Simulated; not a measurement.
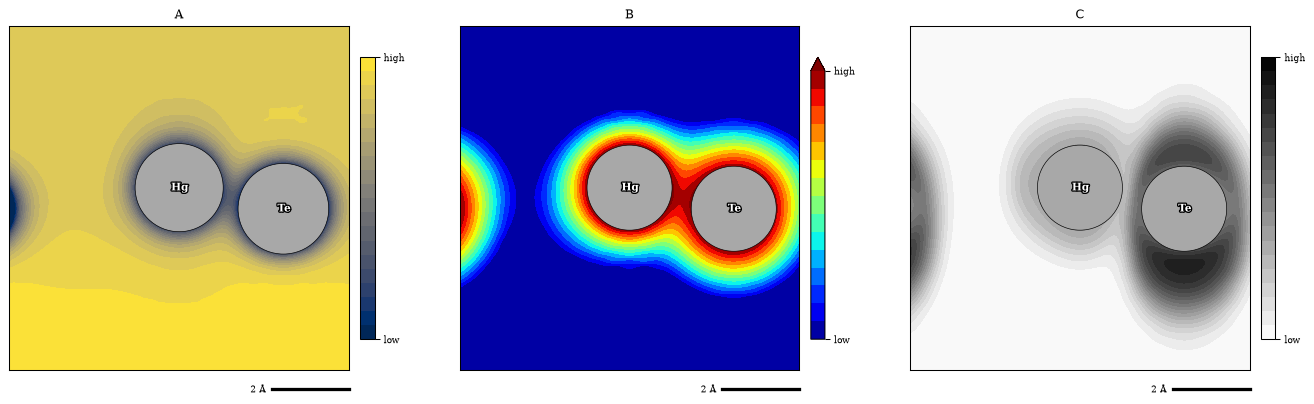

HgTe (slab): 3 fields on the (110) plane of the calculation cell, a cut from vacuum to vacuum, with unlabelled colour scales. Grey discs cover the atomic cores.

Computed with an electronic-structure code, DFT PBE+D3(BJ), scalar-relativistic, plane waves, PAW.

### The panels show electron localisation function, electrostatic potential energy of an electron and valence pseudo-density in some order. Assign them.

Panel A: electrostatic potential energy of an electron (low next to the atoms, rising into the space between them). Panel B: valence pseudo-density. Panel C: electron localisation function. From the grid: Hg–Te (2.77 Å): ρ is about 0.4 e/Å³ halfway; the ELF is about 0.45 at the midpoint and 0.25 at its lowest between the atoms (no localised pair shows between them).

The PBE+D3(BJ) single point behind this (2 atoms in its input) took 49 s on one thread of Arm Neoverse V1, with a peak memory of 0.62 GiB. The host was shared, and the program was a development build.
